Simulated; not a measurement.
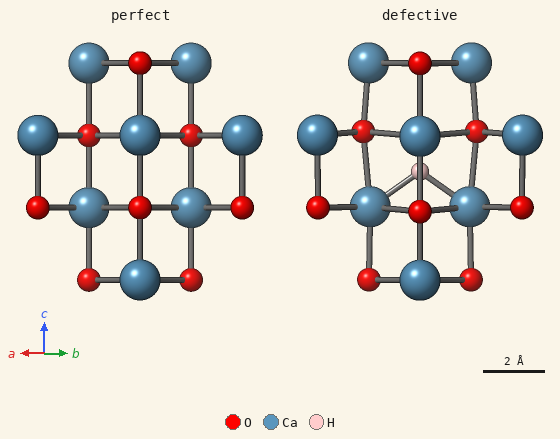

Left: perfect CaO. Right: the same region with one point defect, after relaxing the atoms in a supercell of 64 sites. The picture is a ball-and-stick view of the atoms within 4.6 Å of one point, in a slice 5.0 Å thick across the line of sight, seen along [110].

Method: DFT, PBEsol, PAW, plane waves. (plane-wave cutoff 420 eV; k-point mesh 1 × 1 × 1; mesh shifted by (0.25, 0.25, 0.25); no spin polarisation) Fermi-Dirac smearing of 0.01 eV. A uniform background neutralises the charged cell. The axes drawn are those of the host's conventional cell.

**Which defect is it?**

An extra hydrogen atom is put between the host's atoms (an interstitial).

The charge state of the cell is −1.

**How does the lattice respond?**

The H atom starts at a place that has, in the undisturbed host, about 4 Ca at 2.06 to 2.07 Å, 4 O at 2.06 to 2.07 Å around it and ends with 4 Ca at 2.01 Å, 4 O at 2.29 Å. Of the host's atoms, an oxygen atom moves furthest from its site, by 0.23 Å.

Limits of the set-up: the cell is charged, on a uniform background, and energies carry no finite-size correction.

Time and hardware: the PBEsol relaxation behind this (65 atoms in its input) took 4.7 s of wall time on one NVIDIA GB300 GPU, with 8 threads of Arm Neoverse V2. The machine was shared, so the time is rough. The program was a development build.
